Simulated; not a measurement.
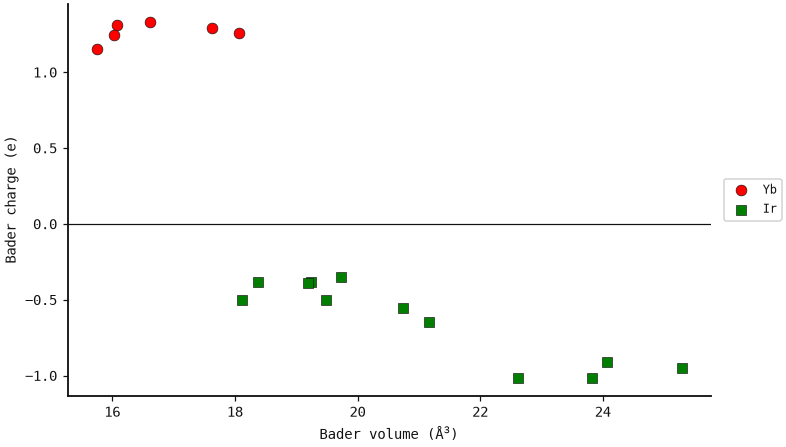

Write a caption with the findings.

Bader charges of the atoms (positive: electrons lost), against the volumes of their basins. System: YbIr₂ (amorphous cell), 18 atoms in the cell. Computed with an electronic-structure code: DFT PBE, scalar-relativistic, plane waves, PAW, no spin polarisation, 2×2×2 k mesh, 420 eV cutoff, Gaussian smearing of 0.05 eV.

The Bader charges are Yb from +1.16 to +1.33 e and Ir from −1.01 to −0.35 e. Electrons move from Yb to Ir, 7.6 e a cell. The charges of the Ir atoms differ by up to 0.66 e, so they sit on unlike sites. Ir has the largest basins, 21.0 Å³ on average, and Yb the smallest, 16.7 Å³.

The atoms aren't at rest in this cell (largest force 1.3 eV/Å), so the relaxed material can differ. Spin-orbit coupling is left out, which matters for Ir and Yb.

The PBE single point behind this (18 atoms in its input) took 35 s of wall time on 8 threads of Arm Neoverse V2, with a peak memory of 3 GiB. The host was shared, so the time is rough. The program was a development build.
